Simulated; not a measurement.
## Geometry relaxation, with input and output: La$_{2}$NCl$_{3}$ (part 1 of 2)

La$_{2}$NCl$_{3}$ (Immm, 6 atoms in the cell), computed with DFT, PBEsol, plane waves, PAW, no spin polarisation.

The structure was built on a prototype by a generator; it need not be a known phase.

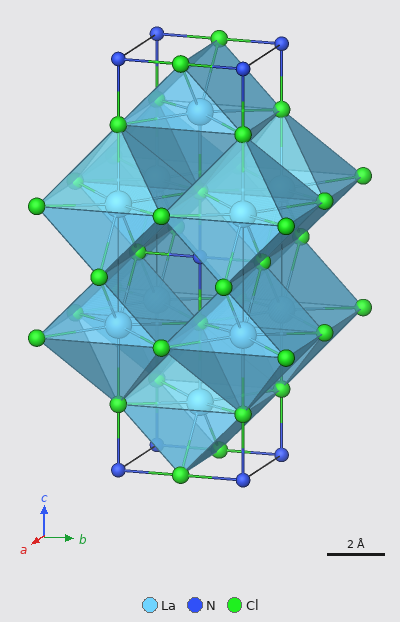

Figure 1. The structure as given in the input (polyhedral view of the cell 2 times as large as that of the calculation, set on its symmetry axes, seen slightly off an axis; polyhedra are completed across the faces of the cell).

Input file
```yaml
crystal:
  lattice:
    - [-2.08232028, 2.35614212, 7.53537342]
    - [2.08232028, -2.35614212, 7.53537342]
    - [2.08232028, 2.35614212, -7.53537342]
  atoms:
    - { symbol: La, position: [0.64700792, 0.64700792, 0.0] }
    - { symbol: La, position: [0.35299208, 0.35299208, 0.0] }
    - { symbol: "N", position: [0.0, 0.0, 0.0] }
    - { symbol: Cl, position: [0.8398311, 0.8398311, 0.0] }
    - { symbol: Cl, position: [0.16016889, 0.16016889, 0.0] }
    - { symbol: Cl, position: [0.5, 0.0, 0.5] }
kpoints:
  mp_grid: { grid: [6, 6, 6] }
hamiltonian:
  xc: pbesol
scf:
  occupations: { method: fermi_dirac, width: 0.03 }
relax:
  f_tol: 0.01
  cell: {}
  max_steps: 120
output:
  write_density: true
  write_potential: true
  elf: true
  volumetric_format: npy
```

Hardware: 2 threads of Intel Xeon @ 2.50GHz (Skylake/Cascade Lake), 32 GiB of memory available, shared host.

Command:
```bash
dft run input.yaml --threads 2 --pin off --max-ram 2211MiB --backend cpu --events-out ev --progress --plain --runs-dir out
```

The program's output
```
basis.fft_grid_basis auto: the FFT boxes are laid along the combinations [[1, -1, 0], [0, 1, 0], [0, 1, 1]] of the cell's own vectors, 6.289, 8.165 and 4.165 Å long. The dense box has 45×60×30 points. Along the cell's own vectors, as sized, it would have 60×60×60, 2.67 times as many. Of the 8 symmetry operations that the crystal satisfies within crystal.symmetry.tolerance (time reversal apart; of a slab, those that keep its plane) the dense box along the cell's own vectors carries 8, and the one as laid loses 6 of those. basis.fft_grid_basis: typed keeps the cell's own vectors: state it where this run's energies or levels are differenced outside the engine with another run's, or held beside a run that keeps those vectors. Those combinations have planes normal to reciprocal vector 3, as the cell's own vectors have. Each planar average written beside output.write_density, output.write_potential has a row for each plane of the box: 30. The volumetric files lie along those combinations, not along the cell's own vectors: a cube or XSF file states them, and fields.json those of NumPy files.
Engine: dft, x86_64-unknown-linux-gnu
Pseudopotentials: kind: paw
Pseudopotential: La, paw, valence charge 11, recommended cutoff 420 eV (normal), La.paw
Pseudopotential: N, paw, valence charge 5, recommended cutoff 420 eV (normal), N.paw
Pseudopotential: Cl, paw, valence charge 7, recommended cutoff 420 eV (normal), Cl.paw
Functional definition: PBEsol
  exchange = pbesol_x
  correlation = pbesol_c
Crystal: 6 atoms, lattice volume = 147.881 Å³
Basis set: ecut = 420 eV, 2869 PW (Γ), FFT grids on a1−a2, a2, a2+a3, exchange–correlation on 90×120×60 points (8 copies of the dense FFT grid, shifted against one another)
Bands: 30, of which v1, the nominal top of the filled ones, is band 24 counted from 1 (23 counted from 0)
Symmetry: 8 space group operations
Space group: Immm (ITA 71), of the structure as read, at distance tolerance 5.3e-5 Å
k-points: 46 of 216
Non-local potential: La, projectors of the file, l = 0: 3, l = 1: 2, l = 2: 2, l = 3: 3
Non-local potential: N, projectors of the file, l = 0: 2, l = 1: 2, l = 2: 1
Non-local potential: Cl, projectors of the file, l = 0: 2, l = 1: 2, l = 2: 2
PAW form: soft (Blöchl's): semilocal exchange-correlation on the pseudo side does not see the compensation charge
PAW frozen core: La, regenerated for the run's functional, and the local potential with it (the file was generated under x = pbe(κ = 0.804, μ = 0.2195149727645171), c = pbe(β = 0.06672455060314922))
PAW frozen core: N, regenerated for the run's functional, and the local potential with it (the file was generated under x = pbe(κ = 0.804, μ = 0.2195149727645171), c = pbe(β = 0.06672455060314922))
PAW frozen core: Cl, regenerated for the run's functional, and the local potential with it (the file was generated under x = pbe(κ = 0.804, μ = 0.2195149727645171), c = pbe(β = 0.06672455060314922))
PAW one-centre angular grid: La, 590 points (default); XC on 64 Gauss nodes
PAW one-centre angular grid: N, 110 points (default); XC on 64 Gauss nodes
PAW one-centre angular grid: Cl, 110 points (default); XC on 64 Gauss nodes
Initial density: superposition of atomic densities (neutral atoms: chi_scale 0, normalization atom), corrected by the library's trained network
Initial wavefunctions: pseudopotential atomic-orbital guess
Functional: x = pbesol(κ = 0.804, μ = 0.12345679012345678), c = pbesol(β = 0.046)
SCF iter   1: F=—  HF=-15886.300511 eV  |F-HF|=—  |Δ(HF+E_count)|=         —  Δρ=9.29e-3  dr2=3.62e-1  ethr=1.77e-3  ⟨swp⟩=7.8  Hψ=6583  notcnv=0
preconditioner: auto → Kerker (q_TF=auto, 2.262 Å⁻¹)  [metal: Δε(μ)=0.007 eV  Ē_g=10.854 eV  σ=0.030 eV  W_gap=0.06  n_scr=32 (ndim 8)  ℏωp=20.3 eV  f_vac=0.000  D(μ)=6.73/eV (n_scr^D=56)]
SCF iter   2: F=—  HF=-15886.278674 eV  |F-HF|=—  |Δ(HF+E_count)|=   2.18e-2  Δρ=3.16e-3  dr2=4.16e-2  ethr=7.55e-4  ⟨swp⟩=3.1  Hψ=2156  notcnv=0
SCF iter   3: F=—  HF=-15886.275693 eV  |F-HF|=—  |Δ(HF+E_count)|=   2.98e-3  Δρ=1.71e-3  dr2=5.14e-3  ethr=8.66e-5  ⟨swp⟩=4.3  Hψ=2459  notcnv=0
SCF iter   4: F=—  HF=-15886.275231 eV  |F-HF|=—  |Δ(HF+E_count)|=   4.62e-4  Δρ=1.28e-3  dr2=2.16e-3  ethr=1.07e-5  ⟨swp⟩=3.5  Hψ=2493  notcnv=0
SCF iter   5: F=—  HF=-15886.274959 eV  |F-HF|=—  |Δ(HF+E_count)|=   2.71e-4  Δρ=2.92e-4  dr2=3.62e-4  ethr=4.50e-6  ⟨swp⟩=3.0  Hψ=1869  notcnv=0
SCF iter   6: F=—  HF=-15886.274933 eV  |F-HF|=—  |Δ(HF+E_count)|=   2.59e-5  Δρ=2.10e-4  dr2=7.72e-5  ethr=7.55e-7  ⟨swp⟩=4.1  Hψ=3075  notcnv=0
SCF iter   7: F=—  HF=-15886.275068 eV  |F-HF|=—  |Δ(HF+E_count)|=   1.35e-4  Δρ=7.64e-5  dr2=8.39e-6  ethr=1.61e-7  ⟨swp⟩=3.0  Hψ=2547  notcnv=0
SCF iter   8: F=—  HF=-15886.275069 eV  |F-HF|=—  |Δ(HF+E_count)|=   1.10e-6  Δρ=3.85e-5  dr2=2.78e-6  ethr=1.75e-8  ⟨swp⟩=2.1  Hψ=1987  notcnv=0
SCF iter   9: F=—  HF=-15886.275069 eV  |F-HF|=—  |Δ(HF+E_count)|=   8.28e-8  Δρ=9.48e-6  dr2=1.63e-7  ethr=5.80e-9  ⟨swp⟩=1.9  Hψ=1457  notcnv=0
SCF iter  10: F=-15886.275069 eV  HF=-15886.275069 eV  |F-HF|=1.13e-9  |Δ(HF+E_count)|=   2.24e-8  Δρ=1.89e-6  dr2=6.78e-9  ethr=2.08e-10  ⟨swp⟩=11.8  Hψ=9662  notcnv=0
SCF 1 converged in 10 iterations: F = -15886.275069 eV  dr2 = 6.78e-9
  greatest PAW one-centre occupation: 0.969 electrons in one spin orbital (limit 2), on the La atom at site 1 (counted from 0), in its partial waves of l = 0
relax step   1: F+E_penalty+E_count = -15886.27506932 eV  Δ(F+E_penalty+E_count) = +0.000e0 eV  max|allowed force component| = 9.568e-1 eV/Å  Δτ_max = 0.0000 Å  P = -6.069 GPa  Ω = 147.881 Å³  (10 SCF iters, dr2 threshold 1.00e-7 eV, accepted)
Crystal: 6 atoms, lattice volume = 134.940 Å³
Basis set: ecut = 420 eV, 2665 PW (Γ), FFT grids on a1−a2, a2, a2+a3, exchange–correlation on 90×120×60 points (8 copies of the dense FFT grid, shifted against one another)
Initial density: handed on by an earlier stage of this run
Initial wavefunctions: those handed on with the density
SCF iter   1: F=—  HF=-15887.855485 eV  |F-HF|=—  |Δ(HF+E_count)|=         —  Δρ=2.94e-2  dr2=4.07e0  ethr=3.10e-3  ⟨swp⟩=17.9  Hψ=10701  notcnv=0
preconditioner: auto → Kerker (q_TF=auto, 2.297 Å⁻¹)  [metal: Δε(μ)=0.011 eV  Ē_g=11.117 eV  σ=0.030 eV  W_gap=0.09  n_scr=32 (ndim 8)  ℏωp=21.2 eV  f_vac=0.000  D(μ)=4.93/eV (n_scr^D=38)]
SCF iter   2: F=—  HF=-15887.547562 eV  |F-HF|=—  |Δ(HF+E_count)|=   3.08e-1  Δρ=1.19e-2  dr2=9.69e-1  ethr=3.10e-3  ⟨swp⟩=4.1  Hψ=2418  notcnv=0
SCF iter   3: F=—  HF=-15887.399739 eV  |F-HF|=—  |Δ(HF+E_count)|=   1.48e-1  Δρ=5.28e-3  dr2=1.18e-1  ethr=2.02e-3  ⟨swp⟩=5.3  Hψ=2597  notcnv=0  defer=2
SCF iter   4: F=—  HF=-15887.376187 eV  |F-HF|=—  |Δ(HF+E_count)|=   2.36e-2  Δρ=2.39e-3  dr2=2.62e-2  ethr=2.45e-4  ⟨swp⟩=5.5  Hψ=2866  notcnv=0  defer=6
SCF iter   5: F=—  HF=-15887.372517 eV  |F-HF|=—  |Δ(HF+E_count)|=   3.67e-3  Δρ=1.08e-3  dr2=2.12e-3  ethr=5.46e-5  ⟨swp⟩=5.6  Hψ=2952  notcnv=0  defer=2
SCF iter   6: F=—  HF=-15887.372468 eV  |F-HF|=—  |Δ(HF+E_count)|=   4.89e-5  Δρ=2.44e-4  dr2=2.35e-4  ethr=4.42e-6  ⟨swp⟩=2.1  Hψ=1603  notcnv=0  defer=1
SCF iter   7: F=—  HF=-15887.372613 eV  |F-HF|=—  |Δ(HF+E_count)|=   1.45e-4  Δρ=1.30e-4  dr2=5.05e-5  ethr=4.89e-7  ⟨swp⟩=2.8  Hψ=2298  notcnv=0  defer=1
SCF iter   8: F=—  HF=-15887.372611 eV  |F-HF|=—  |Δ(HF+E_count)|=   1.86e-6  Δρ=4.56e-5  dr2=6.55e-6  ethr=1.05e-7  ⟨swp⟩=1.7  Hψ=1441  notcnv=0  defer=1
SCF iter   9: F=-15887.372611 eV  HF=-15887.372611 eV  |F-HF|=2.05e-7  |Δ(HF+E_count)|=   1.61e-7  Δρ=1.60e-5  dr2=5.15e-7  ethr=1.25e-9  ⟨swp⟩=10.8  Hψ=11963  notcnv=0
SCF 2 converged in 9 iterations: F = -15887.372611 eV  dr2 = 5.15e-7
[... from here on the iterations of each SCF are left out, up to the last one ...]
relax step   2: F+E_penalty+E_count = -15887.37261089 eV  Δ(F+E_penalty+E_count) = -1.098e0 eV  max|allowed force component| = 1.402e0 eV/Å  Δτ_max = 0.1268 Å  P = -2.924 GPa  Ω = 134.940 Å³  energy of the carried Pulay correction = +5.304e-3 eV  (9 SCF iters, dr2 threshold 6.00e-7 eV, accepted)
Crystal: 6 atoms, lattice volume = 124.491 Å³
Basis set: ecut = 420 eV, 2429 PW (Γ), FFT grids on a1−a2, a2, a2+a3, exchange–correlation on 90×120×60 points (8 copies of the dense FFT grid, shifted against one another)
preconditioner: auto → Kerker (q_TF=auto, 2.328 Å⁻¹)  [metal: Δε(μ)=0.029 eV  Ē_g=11.454 eV  σ=0.030 eV  W_gap=0.23  n_scr=24 (ndim 8)  ℏωp=22.1 eV  f_vac=0.000  D(μ)=2.08/eV (n_scr^D=12)]
SCF 3 converged in 10 iterations: F = -15888.547876 eV  dr2 = 4.02e-8
relax step   3: F+E_penalty+E_count = -15888.54787627 eV  Δ(F+E_penalty+E_count) = -1.175e0 eV  max|allowed force component| = 9.770e-1 eV/Å  Δτ_max = 0.1947 Å  P = +1.827 GPa  Ω = 124.491 Å³  energy of the carried Pulay correction = +9.956e-3 eV  (10 SCF iters, dr2 threshold 6.00e-7 eV, accepted)
Crystal: 6 atoms, lattice volume = 122.569 Å³
Basis set: ecut = 420 eV, 2395 PW (Γ), FFT grids on a1−a2, a2, a2+a3, exchange–correlation on 90×120×60 points (8 copies of the dense FFT grid, shifted against one another)
preconditioner: auto → Kerker (q_TF=auto, 2.334 Å⁻¹)  [metal: Δε(μ)=0.007 eV  Ē_g=11.617 eV  σ=0.030 eV  W_gap=0.06  n_scr=24 (ndim 8)  ℏωp=22.2 eV  f_vac=0.000  D(μ)=3.27/eV (n_scr^D=20)]
SCF 4 converged in 9 iterations: F = -15889.248729 eV  dr2 = 2.22e-7
  Residual-converged pass: ⟨swp⟩=1.0  Hψ=1565  notcnv=0  max |occ|·‖R‖ = 7.0e-9 eV (tolerance 1.0e-8 eV)  dr2=2.22e-7  dr2_onsite=1.60e-8  max |Δocc| = 1.2e-9
relax step   4: F+E_penalty+E_count = -15889.24872898 eV  Δ(F+E_penalty+E_count) = -7.009e-1 eV  max|allowed force component| = 3.552e-1 eV/Å  Δτ_max = 0.1212 Å  P = +1.681 GPa  Ω = 122.569 Å³  energy of the carried Pulay correction = +1.085e-2 eV  (9 SCF iters, dr2 threshold 6.00e-7 eV, accepted)
Crystal: 6 atoms, lattice volume = 123.942 Å³
Basis set: ecut = 420 eV, 2435 PW (Γ), FFT grids on a1−a2, a2, a2+a3, exchange–correlation on 90×120×60 points (8 copies of the dense FFT grid, shifted against one another)
preconditioner: auto → Resta (q_TF=auto, 2.329 Å⁻¹)  ε∞=4.6  [insulator: Δε(μ)=0.079 eV  Ē_g=11.678 eV  σ=0.030 eV  W_gap=0.52  n_scr=26 (ndim 8)  ℏωp=22.1 eV  f_vac=0.000  D(μ)=0.81/eV (n_scr^D=2)  ε∞_Penn≈4.6]
preconditioner: auto → Kerker (q_TF=auto, 2.329 Å⁻¹)  [metal: Δε(μ)=0.060 eV  Ē_g=11.642 eV  σ=0.030 eV  W_gap=0.43  n_scr=26 (ndim 8)  ℏωp=22.1 eV  f_vac=0.000  D(μ)=0.89/eV (n_scr^D=2)]
SCF 5 converged in 8 iterations: F = -15889.426676 eV  dr2 = 7.12e-8
  Residual-converged pass: ⟨swp⟩=1.1  Hψ=1567  notcnv=0  max |occ|·‖R‖ = 7.1e-9 eV (tolerance 1.0e-8 eV)  dr2=7.12e-8  dr2_onsite=2.57e-9  max |Δocc| = 1.7e-10
relax step   5: F+E_penalty+E_count = -15889.42667568 eV  Δ(F+E_penalty+E_count) = -1.779e-1 eV  max|allowed force component| = 6.901e-1 eV/Å  Δτ_max = 0.0368 Å  P = +0.181 GPa  Ω = 123.942 Å³  energy of the carried Pulay correction = +1.021e-2 eV  (8 SCF iters, dr2 threshold 6.00e-7 eV, accepted)
Crystal: 6 atoms, lattice volume = 123.307 Å³
Basis set: ecut = 420 eV, 2415 PW (Γ), FFT grids on a1−a2, a2, a2+a3, exchange–correlation on 90×120×60 points (8 copies of the dense FFT grid, shifted against one another)
preconditioner: auto → Kerker (q_TF=auto, 2.331 Å⁻¹)  [metal: Δε(μ)=0.019 eV  Ē_g=11.612 eV  σ=0.030 eV  W_gap=0.16  n_scr=26 (ndim 8)  ℏωp=22.2 eV  f_vac=0.000  D(μ)=4.99/eV (n_scr^D=42)]
SCF 6 converged in 9 iterations: F = -15889.407347 eV  dr2 = 3.76e-7
relax step   6: F+E_penalty+E_count = -15889.40734721 eV  Δ(F+E_penalty+E_count) = +1.933e-2 eV  max|allowed force component| = 8.291e-1 eV/Å  Δτ_max = 0.1148 Å  P = +1.416 GPa  Ω = 123.307 Å³  energy of the carried Pulay correction = +1.051e-2 eV  (9 SCF iters, dr2 threshold 6.00e-7 eV, rejected (line search))
Crystal: 6 atoms, lattice volume = 124.439 Å³
Basis set: ecut = 420 eV, 2423 PW (Γ), FFT grids on a1−a2, a2, a2+a3, exchange–correlation on 90×120×60 points (8 copies of the dense FFT grid, shifted against one another)
preconditioner: auto → Kerker (q_TF=auto, 2.328 Å⁻¹)  [metal: Δε(μ)=0.046 eV  Ē_g=11.631 eV  σ=0.030 eV  W_gap=0.35  n_scr=26 (ndim 8)  ℏωp=22.1 eV  f_vac=0.000  D(μ)=0.97/eV (n_scr^D=2)]
SCF 7 converged in 12 iterations: F = -15889.484220 eV  dr2 = 4.02e-11
relax step   7: F+E_penalty+E_count = -15889.48421956 eV  Δ(F+E_penalty+E_count) = -5.754e-2 eV  max|allowed force component| = 5.268e-2 eV/Å  Δτ_max = 0.0574 Å  P = +0.236 GPa  Ω = 124.439 Å³  energy of the carried Pulay correction = +9.980e-3 eV  (12 SCF iters, accepted)
Crystal: 6 atoms, lattice volume = 124.929 Å³
Basis set: ecut = 420 eV, 2443 PW (Γ), FFT grids on a1−a2, a2, a2+a3, exchange–correlation on 90×120×60 points (8 copies of the dense FFT grid, shifted against one another)
preconditioner: auto → Kerker (q_TF=auto, 2.326 Å⁻¹)  [metal: Δε(μ)=0.024 eV  Ē_g=11.635 eV  σ=0.030 eV  W_gap=0.19  n_scr=26 (ndim 8)  ℏωp=22.0 eV  f_vac=0.000  D(μ)=1.27/eV (n_scr^D=2)]
SCF 8 converged in 8 iterations: F = -15889.486217 eV  dr2 = 2.52e-8
relax step   8: F+E_penalty+E_count = -15889.48621711 eV  Δ(F+E_penalty+E_count) = -1.998e-3 eV  max|allowed force component| = 5.265e-3 eV/Å  Δτ_max = 0.0086 Å  P = +0.009 GPa  Ω = 124.929 Å³  energy of the carried Pulay correction = +9.753e-3 eV  (8 SCF iters, dr2 threshold 6.00e-7 eV, accepted)
Basis set: ecut = 420 eV, 2443 PW (Γ), FFT grids on a1−a2, a2, a2+a3, exchange–correlation on 80×120×50 points (8 copies of the dense FFT grid, shifted against one another)
Initial wavefunctions: pseudopotential atomic-orbital guess (no wavefunctions were taken with the density)
preconditioner: auto → Kerker (q_TF=auto, 2.326 Å⁻¹)  [metal: Δε(μ)=0.018 eV  Ē_g=11.628 eV  σ=0.030 eV  W_gap=0.14  n_scr=26 (ndim 8)  ℏωp=22.0 eV  f_vac=0.000  D(μ)=1.27/eV (n_scr^D=2)]
SCF 9 converged in 8 iterations: F = -15889.492619 eV  dr2 = 2.89e-11
relax step   9: F+E_penalty+E_count = -15889.49261880 eV  Δ(F+E_penalty+E_count) = -6.402e-3 eV  max|allowed force component| = 6.466e-3 eV/Å  Δτ_max = 0.0000 Å  P = +0.069 GPa  Ω = 124.929 Å³  stress off target by 2.89e-1 GPa  SCF on the basis re-selected at this cell (its energy is not comparable with the rows above)  (8 SCF iters)
basis re-selected at this cell: Δ(F+E_penalty+E_count) = -6.402e-3 eV, ΔP = +0.060 GPa vs the last step (what re-selecting the basis moved, of the pressure what is left beyond the Pulay correction that the steps carried, after the strain that the cell walked since its last selection, with what the two solves' SCF thresholds leave and, on support functions, any second-order correction that the steps lacked; it is no measure of the basis error at this ecutwfc). The dense FFT grid was sized anew with the basis: this SCF ran on 40×60×25 points, the steps before it on 45×60×30, so part of this shift can come from that change (see relax.cell in the input reference). This SCF's stress stands 2.89e-1 GPa from its target on what of the cell is left free (relax.cell.stress_tol is 5.00e-2 GPa) and its largest allowed force component is 6.47e-3 eV/Å (relax.f_tol is 1.00e-2 eV/Å): not within both, so this SCF does not close the relaxation
Crystal: 6 atoms, lattice volume = 125.095 Å³
Basis set: ecut = 420 eV, 2453 PW (Γ), FFT grids on a1−a2, a2, a2+a3, exchange–correlation on 80×120×50 points (8 copies of the dense FFT grid, shifted against one another)
preconditioner: auto → Kerker (q_TF=auto, 2.326 Å⁻¹)  [metal: Δε(μ)=0.032 eV  Ē_g=11.627 eV  σ=0.030 eV  W_gap=0.26  n_scr=26 (ndim 8)  ℏωp=22.0 eV  f_vac=0.000  D(μ)=1.24/eV (n_scr^D=2)]
SCF 10 converged in 7 iterations: F = -15889.493075 eV  dr2 = 3.52e-8
relax step  10: F+E_penalty+E_count = -15889.49307507 eV  Δ(F+E_penalty+E_count) = -4.563e-4 eV  max|allowed force component| = 5.385e-3 eV/Å  Δτ_max = 0.0045 Å  P = +0.035 GPa  Ω = 125.095 Å³  energy of the carried Pulay correction = -1.001e-4 eV  (7 SCF iters, dr2 threshold 2.09e-7 eV, accepted)
Crystal: 6 atoms, lattice volume = 125.221 Å³
preconditioner: auto → Kerker (q_TF=auto, 2.325 Å⁻¹)  [metal: Δε(μ)=0.033 eV  Ē_g=11.623 eV  σ=0.030 eV  W_gap=0.27  n_scr=26 (ndim 8)  ℏωp=22.0 eV  f_vac=0.000  D(μ)=1.29/eV (n_scr^D=2)]
SCF 11 converged in 7 iterations: F = -15889.493023 eV  dr2 = 3.31e-9
relax step  11: F+E_penalty+E_count = -15889.49302348 eV  Δ(F+E_penalty+E_count) = +5.159e-5 eV  max|allowed force component| = 1.162e-3 eV/Å  Δτ_max = 0.0011 Å  P = -0.033 GPa  Ω = 125.221 Å³  energy of the carried Pulay correction = -1.650e-4 eV  (7 SCF iters, dr2 threshold 8.43e-9 eV, accepted)
iter 1 solved again at ethr=1.03e-7 eV; its pass at ethr=3.10e-3 eV (dr2=4.92e-5 eV) is discarded
SCF iter   1: F=—  HF=-15889.493192 eV  |F-HF|=—  |Δ(HF+E_count)|=         —  Δρ=1.37e-5  dr2=3.12e-8  ethr=1.03e-7  ⟨swp⟩=5.3  Hψ=12026  notcnv=0
preconditioner: auto → Kerker (q_TF=auto, 2.325 Å⁻¹)  [metal: Δε(μ)=0.032 eV  Ē_g=11.621 eV  σ=0.030 eV  W_gap=0.26  n_scr=26 (ndim 8)  ℏωp=22.0 eV  f_vac=0.000  D(μ)=1.28/eV (n_scr^D=2)]
SCF iter   2: F=—  HF=-15889.493199 eV  |F-HF|=—  |Δ(HF+E_count)|=   7.43e-6  Δρ=6.92e-6  dr2=8.00e-9  ethr=6.50e-11  ⟨swp⟩=3.2  Hψ=2830  notcnv=0
SCF iter   3: F=—  HF=-15889.493199 eV  |F-HF|=—  |Δ(HF+E_count)|=   5.97e-8  Δρ=2.97e-6  dr2=2.33e-9  ethr=1.67e-11  ⟨swp⟩=2.0  Hψ=1973  notcnv=0
SCF iter   4: F=—  HF=-15889.493199 eV  |F-HF|=—  |Δ(HF+E_count)|=   1.26e-8  Δρ=2.66e-7  dr2=5.10e-10  ethr=4.86e-12  ⟨swp⟩=2.0  Hψ=1974  notcnv=0
SCF iter   5: F=—  HF=-15889.493199 eV  |F-HF|=—  |Δ(HF+E_count)|=  3.27e-11  Δρ=1.82e-7  dr2=2.04e-10  ethr=1.06e-12  ⟨swp⟩=2.5  Hψ=2077  notcnv=0
SCF iter   6: F=-15889.493199 eV  HF=-15889.493199 eV  |F-HF|=1.27e-11  |Δ(HF+E_count)|=  3.27e-11  Δρ=6.47e-8  dr2=2.01e-11  ethr=1.00e-12  ⟨swp⟩=8.3  Hψ=7512  notcnv=0
SCF 12 converged in 6 iterations: F = -15889.493199 eV  dr2 = 2.01e-11
relax step  12: F+E_penalty+E_count = -15889.49319943 eV  Δ(F+E_penalty+E_count) = -1.760e-4 eV  max|allowed force component| = 1.189e-3 eV/Å  Δτ_max = 0.0000 Å  P = -0.031 GPa  Ω = 125.221 Å³  stress off target by 3.99e-2 GPa  SCF on the basis re-selected at this cell (its energy is not comparable with the rows above)  (6 SCF iters)
```

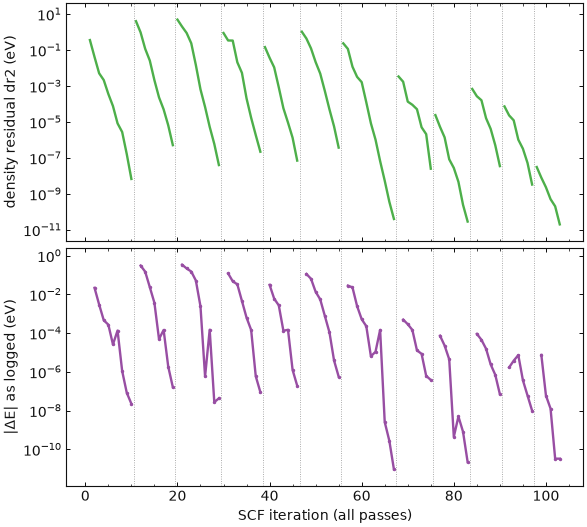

Figure 2. Convergence of the self-consistent field: density residual dr2 and size of the energy change against the SCF iteration. The dotted lines part the SCF passes of the relaxation: geometry steps, rejected trials and re-solves on a re-selected basis. The 12 passes take 6 to 12 iterations each, 103 in all.

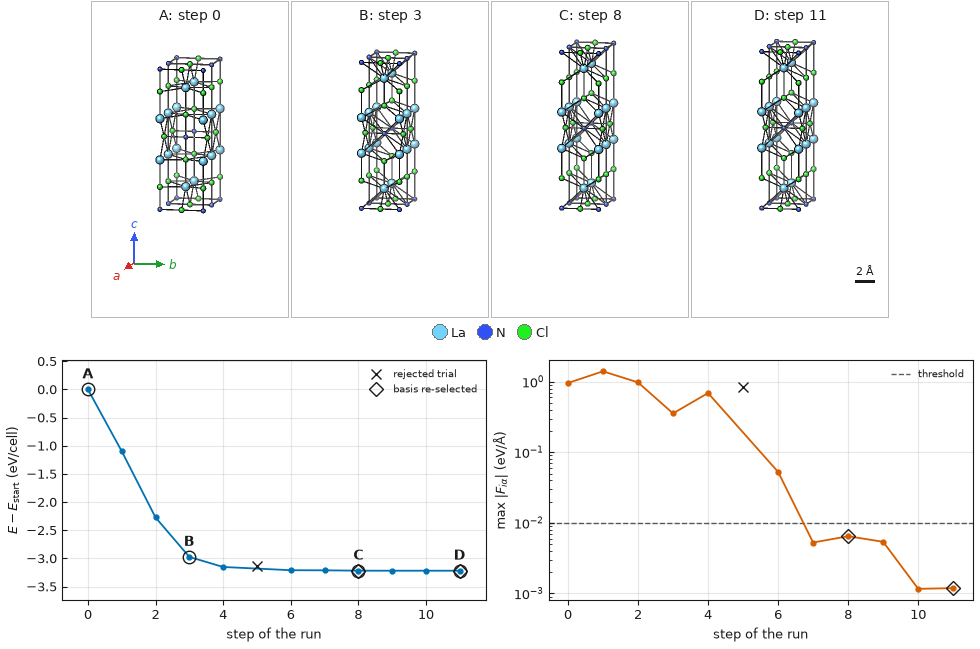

Figure 3. Frames of the relaxation (ball-and-stick view of the cell 2 times as large as that of the calculation, set on its symmetry axes, repeated 2 × 1 × 1, seen slightly off an axis) above the curves, on which the letters mark them (the first geometry is step 0 here and step 1 in the log).

The PBEsol relaxation behind this (6 atoms in its input) took 1.8 min of wall time on 2 threads of Intel Xeon Platinum 8259CL (Skylake/Cascade Lake). The machine was shared with other jobs. The program was a development build.
